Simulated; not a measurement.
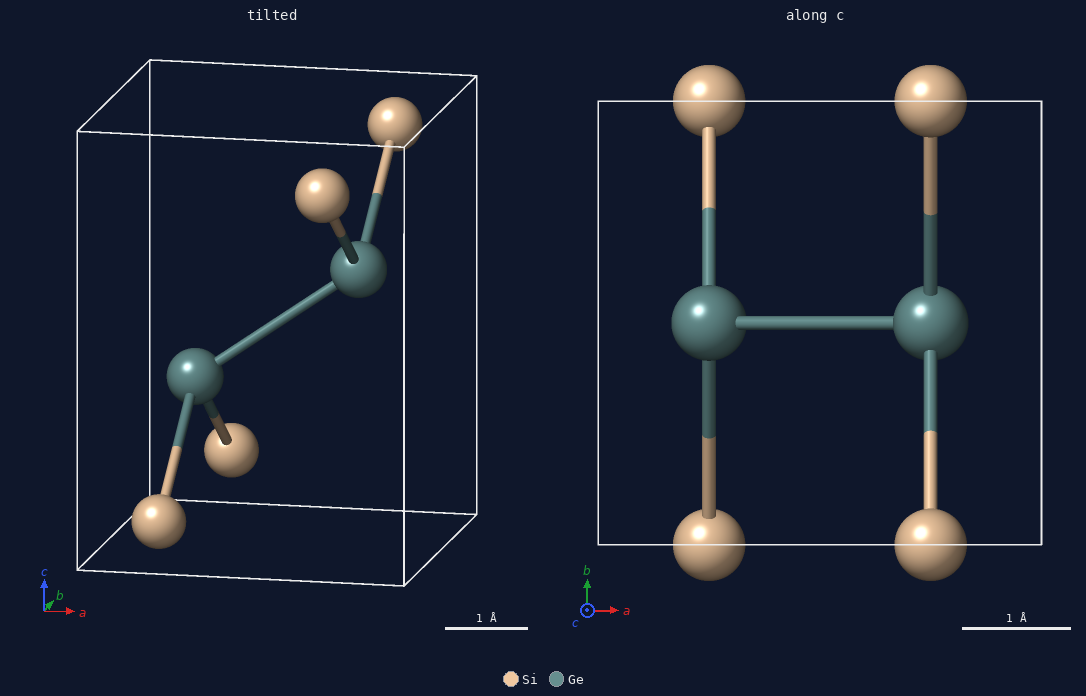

Crystal structure, ball-and-stick style, seen slightly off an axis and along the c axis. Thin lines show the simulation cell, with boundary atoms drawn in all their periodic places.

Here is the input:
```yaml
crystal:
  lattice:
    - [4.1239005884, 0.0, 0.0]
    - [0.0, 4.1294764057, 0.0]
    - [0.0, 0.0, 5.5368564576]
  atoms:
    - { symbol: Si, position: [0.75, 0.0, 0.8803279038] }
    - { symbol: Si, position: [0.25, 0.0, 0.1196720962] }
    - { symbol: Ge, position: [0.25, 0.5, 0.3691851317] }
    - { symbol: Ge, position: [0.75, 0.5, 0.6308148683] }
kpoints:
  mp_grid: { grid: [6, 6, 6] }
  band_path:
    path:
      - [0.0, 0.0, 0.0]
      - [0.5, 0.0, 0.0]
      - [0.5, 0.5, 0.0]
      - [0.0, 0.5, 0.0]
      - [0.0, 0.0, 0.5]
      - [0.5, 0.0, 0.5]
      - [0.5, 0.5, 0.5]
      - [0.0, 0.5, 0.5]
    npoints: 1
hamiltonian:
  xc: r2scan
scf:
  occupations: { method: fermi_dirac, width: 0.02 }
  n_extra_bands: 5
output:
  forces: true
  stress: true
  eigenvalues: true
```

All computed values are from the program, DFT, r2SCAN, plane waves, PAW. Settings: wavefunction cutoff 500 eV, k-point mesh 6×6×6, Fermi-Dirac smearing of 0.02 eV, no spin polarisation.

Does it come out as a metal, or with a gap?

Answer. A semiconductor at this level, with a gap of 0.23 eV, indirect; the smallest direct gap is 0.52 eV.

Which way would the volume go on relaxing?

Answer. The computed pressure is -6.7 GPa (stretched: it would shrink). The stress isn't hydrostatic: its largest component is 8.1 GPa in size.

The model was built from a structure type filled with these elements by a generator (whether the compound takes this form wasn't checked). The cell was then strained or its atoms displaced on purpose. It went into a calculation with the program.

At this level of theory the cell isn't at rest (stretched, at -7 GPa), so its distances can differ from those at equilibrium, the more so the softer the solid.

The r2SCAN single point behind this (4 atoms in its input) took 7.2 s of wall time on 4 threads (processor not recorded). The program was a development build.
